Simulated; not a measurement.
Consider Ge.

```cif
data_structure
_symmetry_space_group_name_H-M 'P 1'
_symmetry_Int_Tables_number 1
_cell_length_a 4.0743
_cell_length_b 4.0743
_cell_length_c 9.9768
_cell_angle_alpha 90.000
_cell_angle_beta 90.000
_cell_angle_gamma 120.000
_cell_volume 143.43
loop_
_atom_site_label
_atom_site_type_symbol
_atom_site_fract_x
_atom_site_fract_y
_atom_site_fract_z
_atom_site_occupancy
Ge1 Ge 0.00000 0.00000 0.99996 1
Ge2 Ge 0.00000 0.00000 0.25004 1
Ge3 Ge 0.33333 0.66667 0.33329 1
Ge4 Ge 0.33333 0.66667 0.58338 1
Ge5 Ge 0.66667 0.33333 0.66662 1
Ge6 Ge 0.66667 0.33333 0.91671 1
```

Space group Fd-3m; a generated structure, not necessarily the stable one.

These are results of DFT PBE, scalar-relativistic, plane waves, PAW, not measurements.

### What can the converged valence pseudo-density and electron localisation function tell about the bonding?

Ge–Ge (2.50 Å): ρ at the midpoint is about 0.5 e/Å³; the ELF peaks at about 0.80 between the atoms.

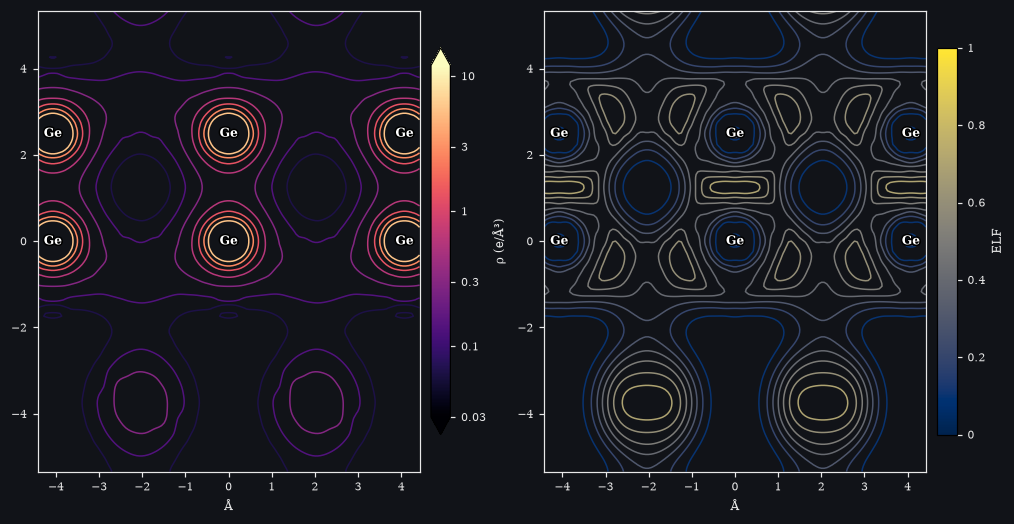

Computed valence pseudo-density and electron localisation function on the (100) plane of the calculation cell, in this order. 

In a PAW calculation such maps are meaningful between the atoms, not at the nuclei.

Run time: a run of the PBE cell relaxation behind this (6 atoms in its input) took 3.6 min on one thread of Arm Neoverse V1, with a peak memory of 0.75 GiB. Launch command: `dft run input.yaml --threads 1 --pin off --max-ram 2560MiB --backend cpu --events-out ev --progress --plain --runs-dir out`. The host was shared, so the time is rough. The program was a development build.
